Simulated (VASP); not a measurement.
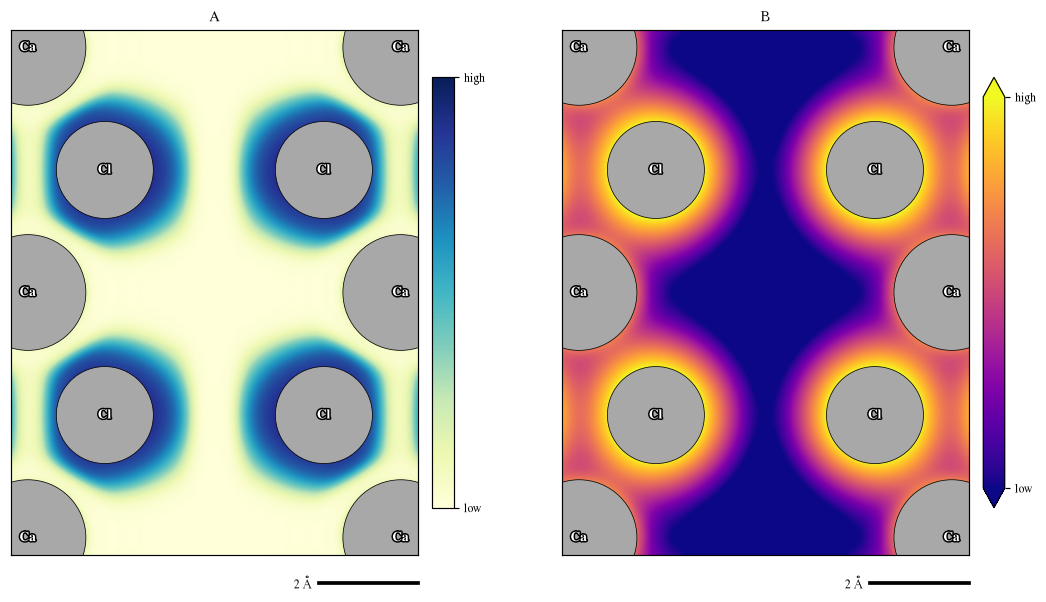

CaCl2: 2 fields on the (11̄0) plane of the conventional cell, with unlabelled colour scales. Grey discs cover the atomic cores.

Space group P4/mmm; a generated structure, not necessarily the stable one.

The calculation used Kohn-Sham DFT of a periodic cell, PBE, VASP PAW PBE potentials, recommended in VASP 6.6.1.

> The panels show electron localisation function and valence pseudo-density in some order. Assign them.

Panel A: electron localisation function. Panel B: valence pseudo-density. From the grid: Ca–Cl (2.93 Å): ρ is about 0.16 e/Å³ halfway, with its minimum of 0.14 e/Å³ about 1.3 Å from Ca; the ELF peaks at about 0.90 in the valence shell of Cl, 0.8 Å from its nucleus, and is about 0.20 at the midpoint: an ionic contact with no shared pair.

Run time: the PBE single point behind this (3 atoms in its input) took 59 s (wall time) on one MPI rank of AMD EPYC 7R43 (Zen 3). Launch command: `mpirun -np 1 vasp_std > vasp.out`. The host was shared, so the time is rough.
